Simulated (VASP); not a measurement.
## Energy of ZrC along an even scaling of the cell

System: ZrC (F-43m, 2 atoms in the cell).
Method: Kohn-Sham DFT of a periodic cell, PBE, VASP PAW PBE potentials, recommended, no spin polarisation (VASP 6.6.1).

The 7 runs differ only in the geometry, by an even scaling of the cell at fixed fractional positions. The structure was built on a prototype by a generator; it need not be a known phase.

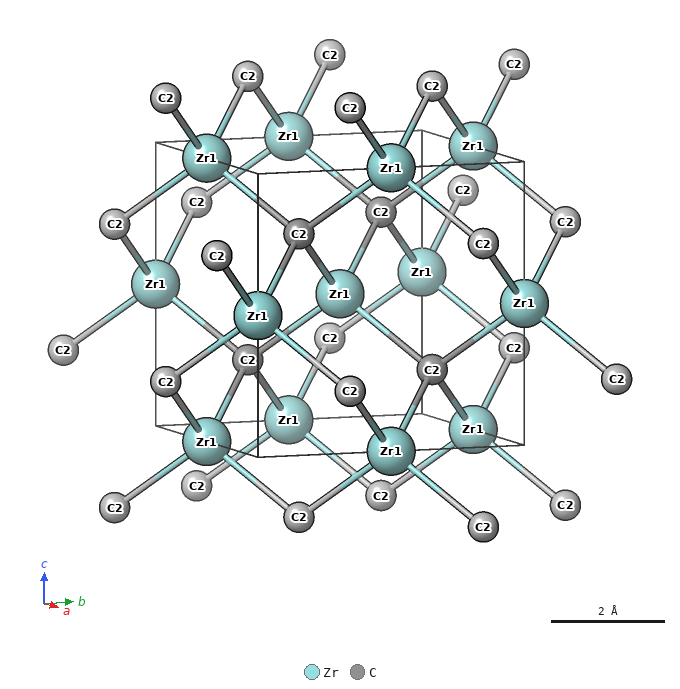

Figure 1. The structure of run 4 (ball-and-stick view of the cell 4 times as large as that of the calculation, set on its symmetry axes, seen slightly off an axis; neighbours outside the cell are drawn fainter; atoms are numbered from 1 in the order of the input).

## INCAR of run 4
```
ALGO = Normal
EDIFF = 1E-7
ENCUT = 520
GGA = PE
ISIF = 2
ISMEAR = -1
LASPH = T
LCHARG = T
LELF = T
LREAL = F
LVHAR = T
LWAVE = F
NBANDS = 15
NELM = 60
PREC = Accurate
SIGMA = 0.05
```

## KPOINTS of run 4
```
k-points
0
Gamma
  9 9 9
```

## POSCAR of run 4
```
ZrC
1.0
    0.0000000000      2.5455200000      2.5455200000
    2.5455200000      0.0000000000      2.5455200000
    2.5455200000      2.5455200000      0.0000000000
Zr C
1 1
Direct
    0.5000000000      0.5000000000      0.5000000000
    0.7500000000      0.7500000000      0.7500000000
```

Command:
```bash
cat potpaw_PBE.64/Zr_sv/POTCAR potpaw_PBE.64/C/POTCAR > POTCAR
mpirun -np 1 vasp_std > vasp.out
```

Lattice vectors (Å) and fractional positions of run 4:
```
   0.000000    2.545520    2.545520
   2.545520    0.000000    2.545520
   2.545520    2.545520    0.000000
Zr  0.500000  0.500000  0.500000
C   0.750000  0.750000  0.750000
```

Run 5 has the same physical settings and fractional positions; its lattice vectors (Å) are:
```
   0.000000    2.562378    2.562378
   2.562378    0.000000    2.562378
   2.562378    2.562378    0.000000
```

## Results, with one run withheld

| run | volume per atom (Å³) | free energy per atom, from the lowest run given (meV) | pressure (GPa) | gap on the mesh (eV) |
| --- | --- | --- | --- | --- |
| 1 | 15.504 | 30.92 | 10.23 | 0.52 |
| 2 | 15.834 | 13.56 | 6.54 | 0.53 |
| 3 | 16.164 | 3.46 | 3.17 | 0.54 |
| 4 | 16.494 | 0.00 | 0.10 | 0.55 |
| 5 | 16.824 | ? | ? | ? |
| 6 | 17.154 | 10.65 | −5.24 | 0.57 |
| 7 | 17.484 | 23.72 | −7.56 | 0.58 |

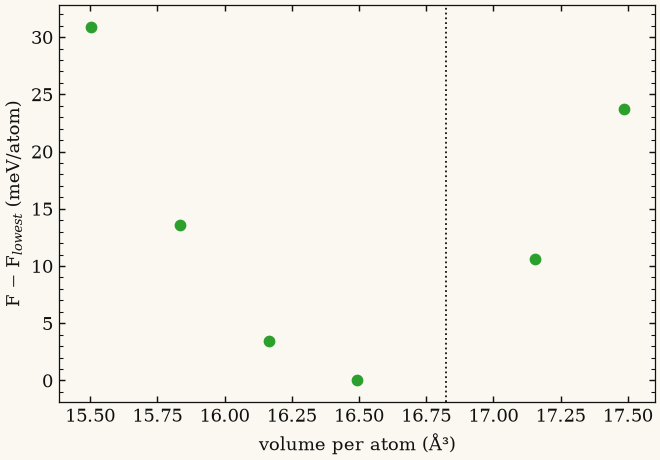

Figure 2. Free energy per atom of the runs given; the dotted line marks run 5.

Estimate the energy of run 5 from the others.

A cubic polynomial in V^(−2/3) (the Birch–Murnaghan form), fitted to the 6 runs given, misses them by at most 0.01 meV per atom. With x = V^(−2/3) − 0.15483 Å⁻², it reads F = 0.26586 + 880.2 x + 7.0897e+05 x² − 7.4327e+05 x³ (meV per atom). At run 5 it gives 2.58 meV per atom, and the run itself gives 2.58. The slope of the fit gives a pressure −dF/dV of −2.62 GPa there, and the run prints −2.69 GPa. The two needn't agree exactly: the fit is approximate, and the printed stress carries an error of its own. The fit has its minimum at 16.513 Å³ per atom, where V d²F/dV² gives 146 GPa: the bulk modulus at this level, since symmetry fixes the shape and the positions. The gap on the mesh goes, without turning, from 0.52 eV in run 1 to 0.58 eV in run 7; run 5 has 0.56 eV. These are gaps of this functional on this mesh, which can miss the band edges; they aren't the measured gap.

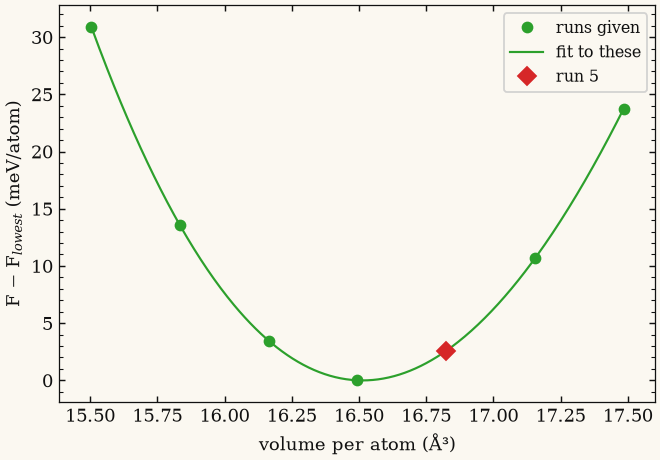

Figure 3. The fit and the withheld run.

## OSZICAR and lines of OUTCAR (run 5)
```
N       E                     dE             d eps       ncg     rms          rms(c)
DAV:   1     0.103420377686E+03    0.10342E+03   -0.84377E+03  1050   0.104E+03
DAV:   2    -0.154534404791E+02   -0.11887E+03   -0.11084E+03  1351   0.275E+02
DAV:   3    -0.228272211649E+02   -0.73738E+01   -0.73289E+01  1908   0.574E+01
DAV:   4    -0.228764419394E+02   -0.49221E-01   -0.49215E-01  1226   0.494E+00
DAV:   5    -0.228770543239E+02   -0.61238E-03   -0.61238E-03  1480   0.407E-01    0.198E+01
DAV:   6    -0.182991501419E+02    0.45779E+01   -0.11948E+01  1155   0.251E+01    0.567E+00
DAV:   7    -0.182252426265E+02    0.73908E-01   -0.77183E-01  1166   0.653E+00    0.482E+00
DAV:   8    -0.182300196679E+02   -0.47770E-02   -0.13214E-01  1323   0.320E+00    0.194E+00
DAV:   9    -0.182239761517E+02    0.60435E-02   -0.18182E-02  1148   0.111E+00    0.425E-01
DAV:  10    -0.182245918617E+02   -0.61571E-03   -0.14244E-03  1302   0.374E-01    0.190E-01
DAV:  11    -0.182245632485E+02    0.28613E-04   -0.16506E-04  1134   0.120E-01    0.305E-02
DAV:  12    -0.182245608928E+02    0.23557E-05   -0.56041E-06  1183   0.209E-02    0.959E-03
DAV:  13    -0.182245607392E+02    0.15361E-06   -0.30844E-07  1351   0.557E-03    0.222E-03
DAV:  14    -0.182245607817E+02   -0.42512E-07   -0.40940E-08   686   0.213E-03
   1 F= -.18224561E+02 E0= -.18224394E+02  d E =-.334306E-03
[... from OUTCAR:]
  free energy    TOTEN  =       -18.22456078 eV
  energy without entropy =      -18.22422648  energy(sigma->0) =      -18.22439363
 E-fermi :   6.6037     XC(G=0): -10.5836     alpha+bet :-14.0068
  free  energy   TOTEN  =       -18.2245607817 eV
  energy  without entropy=      -18.2242264754  energy(sigma->0) =      -18.22439363
```

Wall times with 2 atoms in the input: PBE equation of state (6 runs), 12 to 15 s each; PBE single point, 14 s. They ran on one MPI rank of Intel Xeon Platinum 8488C (Sapphire Rapids). Each time covers all that its run computed. The hosts were shared, so the times are rough.
